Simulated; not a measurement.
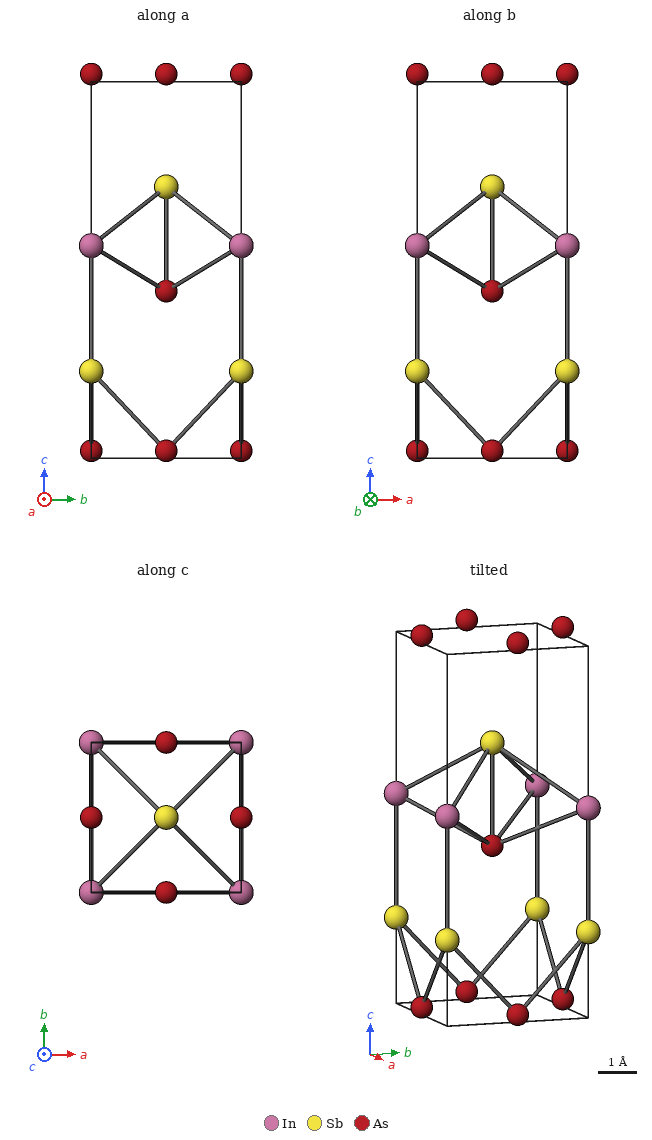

Ball-and-stick drawing of the structure, looking along the a axis, along the b axis, along the c axis and slightly off an axis. The parallelepiped is the conventional unit cell.

Lattice parameters: a = 3.957 Å, b = 3.957 Å, c = 9.938 Å, α = 90.00°, β = 90.00°, γ = 90.00°. Put a along x and b in the xy plane.

Q: Set out the cell and atoms as a POSCAR file, with free fractional coordinates to two decimals.

A:
```
In Sb As
1.0
     3.957    0.000    0.000
     0.000    3.957    0.000
     0.000    0.000    9.938
In Sb As
1 2 3
Direct
  0.00 0.00 0.56
  0.50 0.50 0.72
  0.00 0.00 0.23
  0.50 0.00 0.02
  0.00 0.50 0.02
  0.50 0.50 0.44
```

The model was built from a structure type filled with these elements by a generator (whether the compound takes this form wasn't checked). Earlier steps of the study may have refined or changed the cell and positions. It was run through an electronic-structure code as a DFT input.

The PBE single point behind this (6 atoms in its input) took 4 min on one thread of Arm Neoverse V2, with a peak memory of 0.94 GiB. Command: `dft run input.yaml --threads 1 --pin off --max-ram 2560MiB --backend cpu --events-out ev --progress --plain --runs-dir out`. The host was shared, and the program was a development build.
